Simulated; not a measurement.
Read the following structure.

Space group P6_3/mmc (No. 194). a = 3.539 Å, b = 3.539 Å, c = 5.562 Å, α = 90.00°, β = 90.00°, γ = 120.00°
```csv
atom,site,symmetry,x,y,z
Tl,2c,-6m2,0.3333,0.6667,0.2500
```

**Characterise the structure given above.**

The element is thallium. The symmetry is that of P6_3/mmc (No. 194), on a primitive hexagonal lattice. The prototype is hexagonal close-packed (Mg type). The cell holds two atoms.

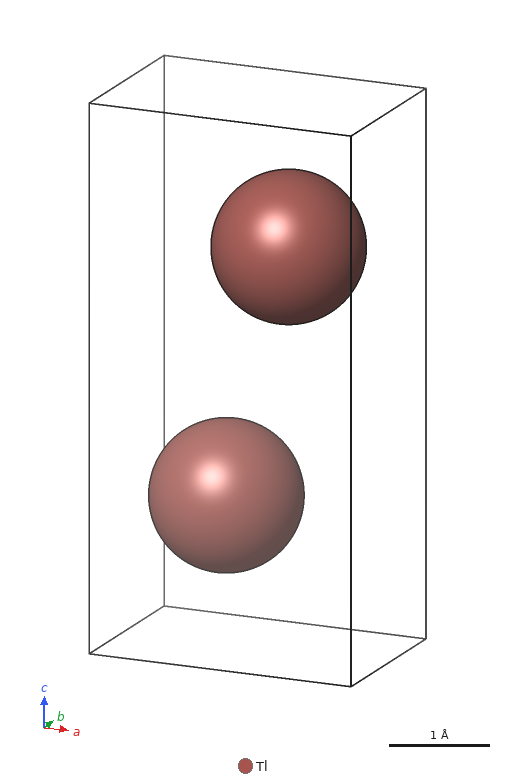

View slightly off an axis, drawn as a spheres-only model. Thin lines show the conventional unit cell, with boundary atoms drawn in all their periodic places.

The cell started as a measured structure from the Crystallography Open Database. Earlier steps of the study may have refined or changed the cell and positions. It was the input of a calculation with the program.
